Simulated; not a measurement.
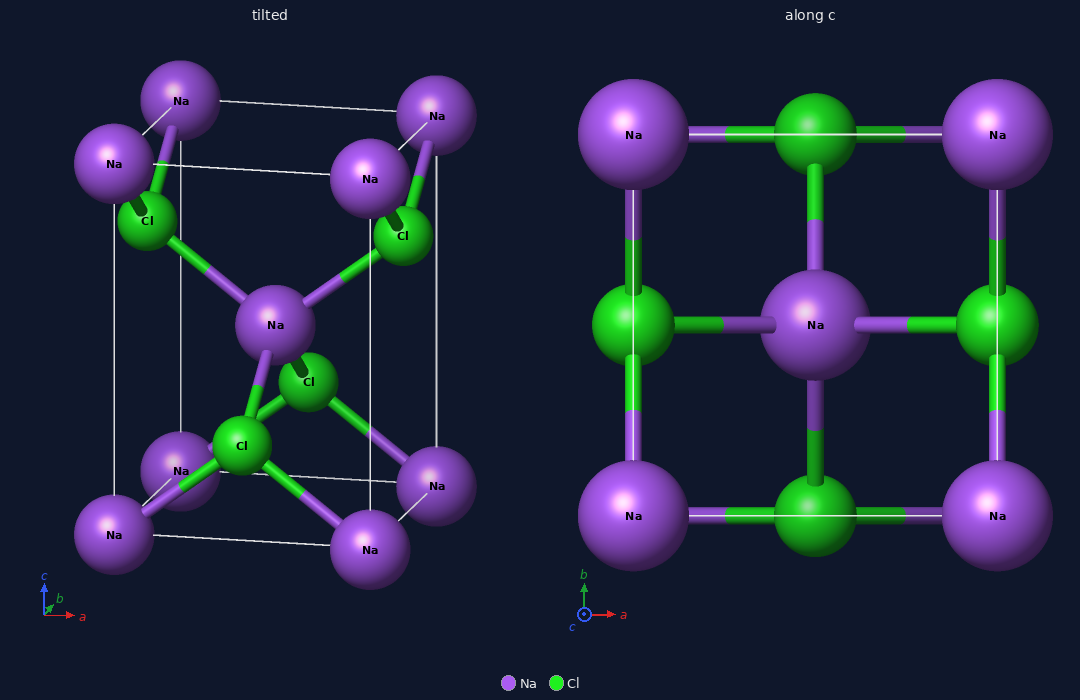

The crystal in a ball-and-stick representation, seen slightly off an axis and along the c axis. The wireframe shows the conventional unit cell.

NaCl, space group Imm2 (No. 44), a = 4.265 Å, b = 4.467 Å, c = 6.175 Å, α = 90.00°, β = 90.00°, γ = 90.00°. The structure was taken from a structure type filled with these elements by a generator (whether the compound takes this form wasn't checked). The cell was then strained or its atoms displaced on purpose. An electronic-structure calculation with the program was run on it.

This one geometry was computed with an electronic-structure code (DFT, plane waves, PAW) at three levels of theory: r2SCAN, HSE06 and PBE. It was relaxed with r2SCAN and then strained.

How does the band gap change with the level of theory?

Answer. PBE: a gap of 4.87 eV, direct; r2SCAN: a gap of 5.48 eV, direct; HSE06: a gap of 6.17 eV, direct.

Collect the results in a table.

Answer.
| level | cutoff (eV) | k-mesh of the run's cell | gap (eV) | pressure (GPa) |
| --- | --- | --- | --- | --- |
| r2SCAN | 500 | 8×8×8 | 5.48 | 0.0 |
| HSE06 | 420 | 6×6×6 | 6.17 | 0.3 |
| PBE | 420 | 8×8×8 | 4.87 | 0.7 |

Gaps are taken on the k-mesh, the band path or extra points of each run.

Wall-clock times with 2 atoms in the input: PBE single point, 2.4 s; r2SCAN single point, 6.2 s; HSE06 single point, 46 s. They ran on 4 threads (processor not recorded). Each time covers all that its run computed. The program was a development build.
